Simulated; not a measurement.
The calculation's input:

```
crystal:
  lattice:
    - [6.4931, -1.94545, 0.0]
    - [6.4931, 1.94545, 0.0]
    - [-2.01263, 0.0, 6.4813619]
  atoms:
    - { symbol: Ta, position: [0.6027917986, 0.6027917986, 0.2075958492] }
    - { symbol: Ta, position: [0.3972082014, 0.3972082014, 0.7924041508] }
    - { symbol: Ta, position: [0.3102877913, 0.3102877913, 0.1947707817] }
    - { symbol: Ta, position: [0.6897122087, 0.6897122087, 0.8052292183] }
    - { symbol: "N", position: [0.759495254, 0.759495254, 0.1482091065] }
    - { symbol: "N", position: [0.240504746, 0.240504746, 0.8517908935] }
    - { symbol: "N", position: [0.4454581122, 0.4454581122, 0.1367456498] }
    - { symbol: "N", position: [0.5545418878, 0.5545418878, 0.8632543502] }
    - { symbol: O, position: [0.1338240532, 0.1338240532, 0.211040722] }
    - { symbol: O, position: [0.8661759468, 0.8661759468, 0.788959278] }
    - { symbol: O, position: [0.3597488726, 0.3597488726, 0.4932663721] }
    - { symbol: O, position: [0.6402511274, 0.6402511274, 0.5067336279] }
kpoints:
  mp_grid: { grid: [8, 8, 5] }
scf:
  occupations: { method: fermi_dirac, width: 0.02 }
hamiltonian:
  xc: pbe
  pseudopotentials: { kind: paw, frozen_core: stored }
output:
  forces: true
  stress: true
  populations: true
  efg: { quadrupole_moments_barn: { Ta: 3.17, "N": 0.02044, O: -0.02558 } }
  write_density: true
  write_potential: true
  elf: true
  volumetric_format: npy
relax:
  f_tol: 0.02
  max_steps: 60
```

Launched as:

```sh
dft run input.yaml --threads 4 --pin off --max-ram 8192MiB --backend cpu --events-out ev --progress --plain --runs-dir out
```

Below, planes, directions and counts refer to the conventional cell (a = 12.99 Å, b = 3.89 Å, c = 6.79 Å, α = 90.00°, β = 107.25°, γ = 90.00°).

The fields are those of the relaxed geometry.

Space group C2/m.

Method: DFT, PBE, plane-wave PAW, default files, scalar-relativistic, frozen cores.

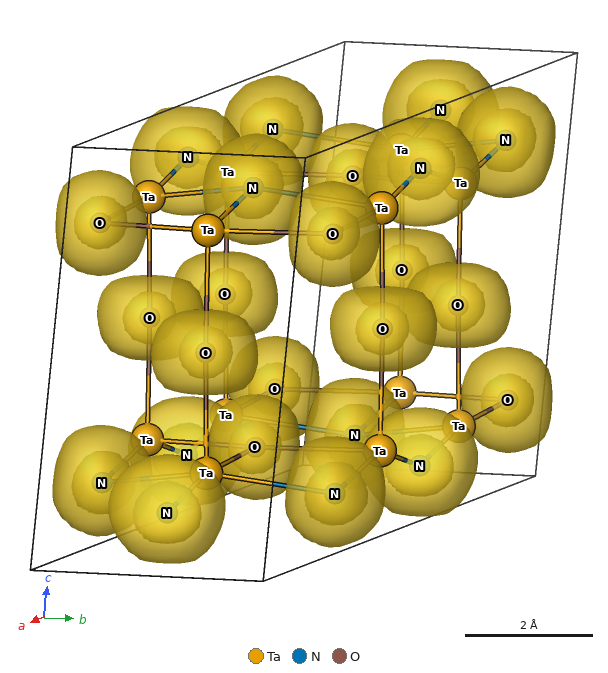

TaNO. Isosurface of the electron localisation function at 0.75 (yellow), seen slightly off an axis. Only the valence region is drawn (cores and ρ < 0.01 e/Å³ removed). Sticks mark near contacts.

Core electrons are frozen (PAW), and the valence fields are smoothed inside the atomic spheres.

Describe the localisation domains.

At this value the surface marks out eight regions wrapped around N (the valence shell of each) and eight regions wrapped around O (the valence shell of each), counted in one cell of 24 atoms. Any copies at cell faces, edges or corners count once. Profiles from the grid: Ta–N (1.91 Å): the ELF peaks at about 0.85 in the valence shell of N, 0.6 Å from its nucleus, and is about 0.35 at the midpoint. Ta–O (1.93 Å): the ELF peaks at about 0.80 in the valence shell of O, 0.6 Å from its nucleus, and drops to about 0.25 between the two atoms: no localised pair shows between them.

The run behind this (12 atoms in its input) took 41 s of wall time on 4 threads of Intel Xeon 6975P-C (Granite Rapids), with a peak memory of 1.1 GiB. The host was shared with other jobs. The program was a development build.
